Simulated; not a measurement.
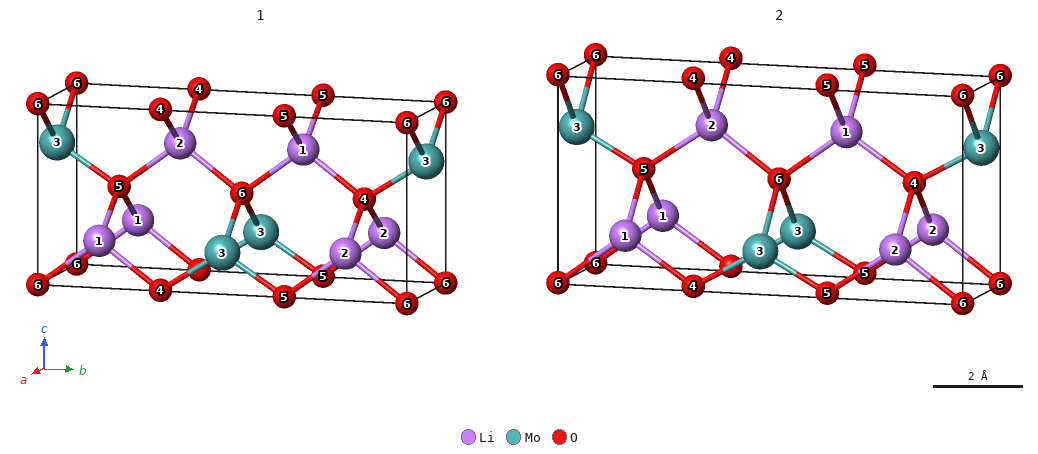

Two geometries of solid Li$_{2}$MoO$_{3}$ (built on the Cu2GeS3-44 type type), drawn at one scale. One is the start of a relaxation, the other its converged end. The picture is a ball-and-stick view of the conventional cell (2 times the calculation's cell), seen slightly off an axis. Lengths and directions refer to the drawn axes.

Computed with an electronic-structure code, DFT, PBEsol, plane waves, PAW. Set-up: plane-wave cutoff 420 eV; k-point mesh 8 × 8 × 8; occupations fermi dirac; smearing width 0.03 eV; no spin polarisation; cell and atoms relaxed; force threshold 0.01 eV/Å; at most 120 steps.

> Which of the two is the end point?

Structure 2 is the relaxed one. The largest move relative to the cell is that of Mo3, 0.11 Å along −c. Largest moves by element: Mo 0.11 Å, O 0.09 Å, Li 0.05 Å. The drawn cell changes as follows: a 2.948 → 2.858 Å (−3.0 %), b 8.741 → 9.581 Å (+9.6 %), c 4.147 → 4.769 Å (+15.0 %); the volume changes by +22.2 %. Near-neighbour distances that change, for instance: Mo3–O6 1.855 → 2.021 Å, Li1–O6 1.811 → 1.969 Å, Li1–O4 1.794 → 1.939 Å, Mo3–Mo3 2.948 → 2.858 Å. Among the angles between lasting bonds that change: O4–Li2–O4 111.0° → 95.2°, Li2–O4–Li2 111.0° → 95.2°, O6–Mo3–O6 105.2° → 90.0°. The space group stays Imm2 (No. 44). After 14 accepted moves (20 points after the start) the energy has fallen by 315 meV per atom. The largest force component goes from 5.8 to 0.0018 eV/Å. The pressure goes from 42.31 to −0.01 GPa. The line search rejected the trial steps at points 9, 15 of the run, counted from 0. The SCF was repeated 4 times at an unchanged geometry on a basis and grid sized afresh for the cell, which shifted the energy by 23.4 meV per atom at most.

Run time: the PBEsol relaxation behind this (6 atoms in its input) took 3 min of wall time on 2 threads of Intel Xeon at 2.7 GHz, with a peak memory of 0.52 GiB. The command was `dft run input.yaml --threads 2 --pin off --max-ram 2211MiB --backend cpu --events-out ev --progress --plain --runs-dir out`. The host was shared, so the time is rough. The program was a development build.
